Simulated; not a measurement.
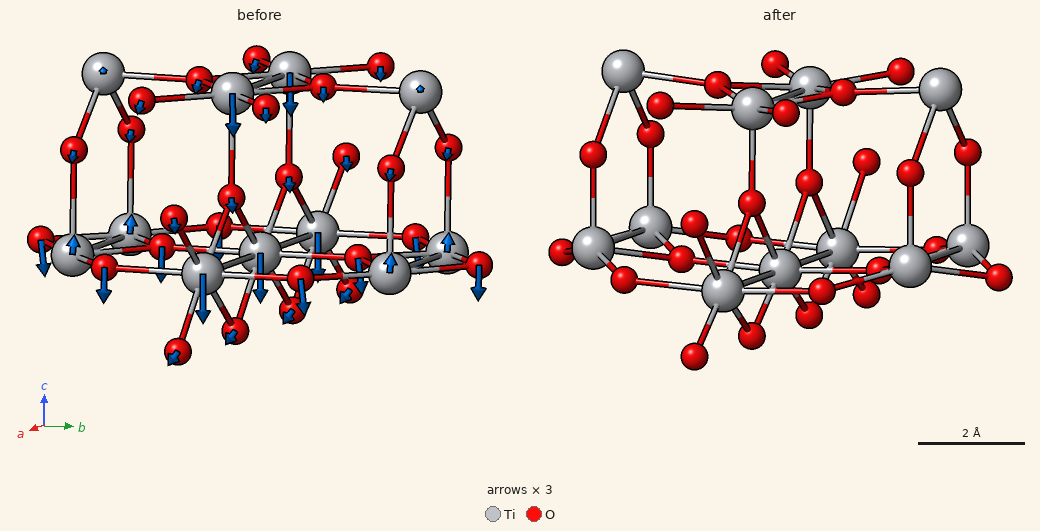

The structure of a slab of composition Ti16O32 before (left) and after (right) a relaxation, at one scale. The blue arrows give the displacements, 3 times their true length.

Style: ball-and-stick. Shown: the atoms within 5.0 Å of the atom that moves most (axes of the 3 × 1 repeat of the cell, outlined in the plane, without the vacuum (origin shifted)), slightly off an axis.

Method: DFT, PBEsol, PAW, plane waves.

Input file:
```yaml
crystal:
  lattice:
    - [0.000000, 0.000000, 2.938871]
    - [4.591414, -4.591414, 0.000000]
    - [27.057986, 27.057986, 0.000000]
  atoms:
    - { symbol: Ti, position: [0.987694, 0.000621, 0.796181] }
    - { symbol: Ti, position: [0.005312, 0.497810, 0.202655] }
    - { symbol: Ti, position: [0.007596, 0.002456, 0.288317] }
    - { symbol: Ti, position: [0.997409, 0.504320, 0.373720] }
    - { symbol: Ti, position: [0.988616, 0.997838, 0.457060] }
    - { symbol: Ti, position: [0.008409, 0.494479, 0.542089] }
    - { symbol: Ti, position: [0.988933, 0.000265, 0.627837] }
    - { symbol: Ti, position: [0.017519, 0.502082, 0.712012] }
    - { symbol: Ti, position: [0.496974, 0.495315, 0.796942] }
    - { symbol: Ti, position: [0.498707, 0.998676, 0.202946] }
    - { symbol: Ti, position: [0.496396, 0.503092, 0.288441] }
    - { symbol: Ti, position: [0.492994, 0.000149, 0.372848] }
    - { symbol: Ti, position: [0.499897, 0.496075, 0.458133] }
    - { symbol: Ti, position: [0.500843, 0.001340, 0.541706] }
    - { symbol: Ti, position: [0.499191, 0.500213, 0.626775] }
    - { symbol: Ti, position: [0.507323, 0.999612, 0.711555] }
    - { symbol: O, position: [0.999366, 0.010157, 0.169149] }
    - { symbol: O, position: [0.994359, 0.500525, 0.255289] }
    - { symbol: O, position: [0.992847, 0.993480, 0.339854] }
    - { symbol: O, position: [0.008919, 0.495692, 0.424304] }
    - { symbol: O, position: [0.996556, 0.998498, 0.508478] }
    - { symbol: O, position: [0.998862, 0.503361, 0.594731] }
    - { symbol: O, position: [0.996408, 0.003252, 0.678539] }
    - { symbol: O, position: [0.000604, 0.498061, 0.764197] }
    - { symbol: O, position: [0.007612, 0.493048, 0.829948] }
    - { symbol: O, position: [0.003109, 0.998573, 0.236006] }
    - { symbol: O, position: [0.004333, 0.494217, 0.320493] }
    - { symbol: O, position: [0.996568, 0.998205, 0.404772] }
    - { symbol: O, position: [0.013083, 0.502756, 0.490544] }
    - { symbol: O, position: [0.997156, 0.002442, 0.574853] }
    - { symbol: O, position: [0.003720, 0.494346, 0.660471] }
    - { symbol: O, position: [0.000976, 0.997395, 0.744500] }
    - { symbol: O, position: [0.502203, 0.197797, 0.796967] }
    - { symbol: O, position: [0.505773, 0.689668, 0.203342] }
    - { symbol: O, position: [0.494025, 0.196071, 0.288217] }
    - { symbol: O, position: [0.501900, 0.693141, 0.372615] }
    - { symbol: O, position: [0.487050, 0.196698, 0.457690] }
    - { symbol: O, position: [0.499884, 0.695370, 0.542927] }
    - { symbol: O, position: [0.506701, 0.195557, 0.626256] }
    - { symbol: O, position: [0.489800, 0.695584, 0.713198] }
    - { symbol: O, position: [0.504316, 0.802866, 0.796763] }
    - { symbol: O, position: [0.494243, 0.305292, 0.203356] }
    - { symbol: O, position: [0.494236, 0.804953, 0.288083] }
    - { symbol: O, position: [0.496233, 0.308274, 0.372229] }
    - { symbol: O, position: [0.497780, 0.798684, 0.457295] }
    - { symbol: O, position: [0.496598, 0.301310, 0.542344] }
    - { symbol: O, position: [0.497929, 0.799514, 0.626386] }
    - { symbol: O, position: [0.489315, 0.303474, 0.712647] }
kpoints:
  mp_grid: { grid: [6, 3, 1] }
hamiltonian:
  xc: pbesol
scf:
  occupations: { method: fermi_dirac, width: 0.01 }
relax:
  f_tol: 0.03
  max_steps: 80
  escape_saddle: false
  adjacent_minimum: "off"
output:
  forces: true
  eigenvalues: true
  populations: true
```

Launched with:
```bash
dft run in.yaml --threads 8 --pin off --max-ram 118750MiB --runs-dir r --events-out ev --progress --plain --backend cuda --devices 0, --max-vram 170GiB
```

### What changed between the two?

The largest moves relative to the structure's centre, 0.33 Å, are those of Ti9 and Ti10. Ti10 goes along the normal (−c). By element the largest moves are Ti 0.33 Å, O 0.24 Å. The cell doesn't change. Near-neighbour distances that change, for instance: Ti2–O18 2.014 → 1.793 Å, Ti3–O26 2.002 → 1.821 Å, Ti10–O26 1.929 → 2.087 Å, Ti10–O17 1.960 → 1.815 Å. Among the angles between lasting bonds that change: Ti10–O17–Ti10 97.2° → 108.2°, Ti10–O26–Ti10 98.5° → 89.4°, Ti3–O26–Ti10 130.9° → 135.2°. After 7 geometry steps the energy has fallen by 2.702 eV per cell of the calculation. Largest force component: 3 eV/Å at the start, 0.011 eV/Å at the end. The run took 10 s on 1 × NVIDIA GB200 with 8 threads of Arm Neoverse-V2, peak memory 2.2 GiB.
